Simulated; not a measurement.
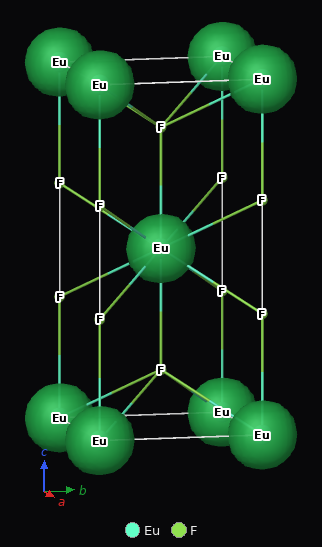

EuF2. Isosurface of the spin density at +0.8 e/Å³ (green), seen slightly off an axis. Sticks mark near contacts.

Space group I4/mmm; started from the MoSi2 prototype, which need not be the ambient phase; changed on purpose from its base cell (volume × 1.040); computed pressure about −2 GPa in this cell; Hubbard U of 6 eV on Eu f only; spin-polarised.

Method: DFT PBE+U, scalar-relativistic, plane waves, PAW.

Core electrons are frozen (PAW), and the valence fields are smoothed inside the atomic spheres.

```
CELL_PARAMETERS angstrom
3.50366 0.00000 0.00000
0.00000 3.50366 0.00000
0.00000 0.00000 7.51456
ATOMIC_POSITIONS crystal
Eu 0.00000 0.00000 0.00000
Eu 0.50000 0.50000 0.50000
F 0.00000 0.00000 0.34048
F 0.50000 0.50000 0.84048
F 0.00000 0.00000 0.65952
F 0.50000 0.50000 0.15952
```

> Which atoms carry the moments, and with what signs?

The spin density sits on Eu: +6.8 μB (×2) in one cell of 6 atoms: parallel moments, as they must be, since the calculation's own cell holds one magnetic site. The cell of the calculation (3 atoms) carries 7.0 μB of net spin moment.

Run time: the PBE+U fixed-volume relaxation behind this (3 atoms in its input) took 53 s of wall time on 2 threads of Arm Neoverse V2, with a peak memory of 0.56 GiB. The command was `dft run input.yaml --threads 2 --pin off --max-ram 2662MiB --backend cpu --events-out ev --progress --plain --runs-dir out`. The host was shared, so the time is rough. The program was a development build.
